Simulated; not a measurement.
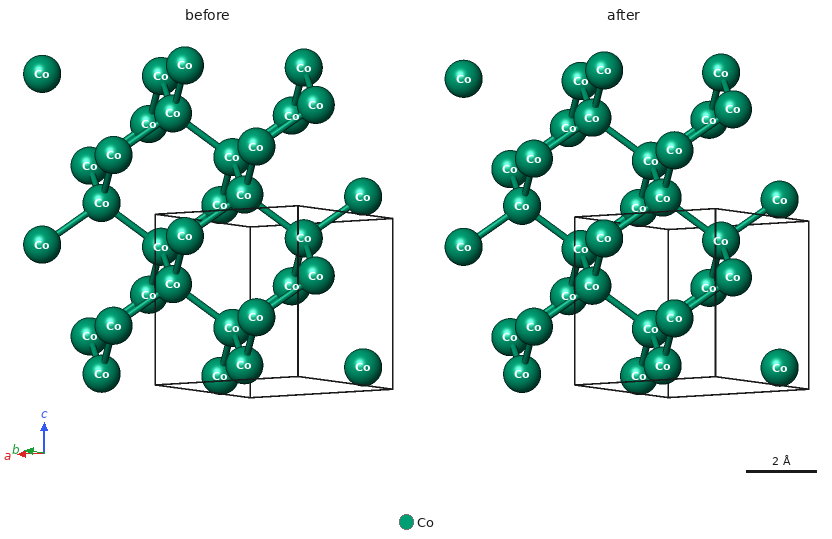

The structure of solid Co (a generated structure, set up in Fd-3m) before (left) and after (right) a relaxation, at one scale.

Style: ball-and-stick. Shown: the conventional cell (4 times the calculation's cell), repeated 2 × 1 × 2 with one cell outlined, from a free direction. Lengths and directions refer to the drawn axes.

Phase: diamond.

All numbers below come from DFT, PBEsol, plane waves (420 eV) with PAW, scalar-relativistic.

The input:
```yaml
crystal:
  lattice:
    - [0.0, 2.4634331982, 2.4634331982]
    - [2.4634331982, 0.0, 2.4634331982]
    - [2.4634331982, 2.4634331982, 0.0]
  atoms:
    - { symbol: Co, position: [0.125, 0.125, 0.125], spin: 1.7 }
    - { symbol: Co, position: [0.875, 0.875, 0.875], spin: -1.7 }
hamiltonian:
  xc: pbesol
  pseudopotentials:
    kind: paw
    paw:
      Co: "pseudopotentials/Co.paw"
basis:
  ecutwfc: 420
  fft_grid_basis: typed
kpoints:
  mp_grid: { grid: [11, 11, 11], shift: [0, 0, 0] }
magnetization:
  spin_polarized: true
scf:
  occupations: { method: fermi_dirac, width: 0.05 }
relax:
  max_steps: 60
  f_tol: 0.01
  cell: {}
```

Summarise the run.

The energy falls by 26.4 meV per cell of the calculation in 4 accepted moves (6 points after the start). All forces vanish by symmetry, so only the cell relaxes. The pressure goes from −5.81 to 0.00 GPa. At 2 points the geometry stayed and the basis and grid were re-selected for the new cell (energy shift of 1.1 meV per cell of the calculation at most each time). No atom moves by more than 0.005 Å relative to the cell. Cell: a = b = c 4.927 → 4.850 Å (−1.6 %). Volume −4.6 %. Near-neighbour distances that change, for instance: Co1–Co2 2.133 → 2.100 Å. The space group stays Fd-3m (No. 227). The program noted that a PAW file was made for another functional than the run's, and that the starting moments weren't kept.

Time and hardware: the PBEsol relaxation behind this (2 atoms in its input) took 58 s of wall time on 2 threads (processor not recorded). The program was a development build.
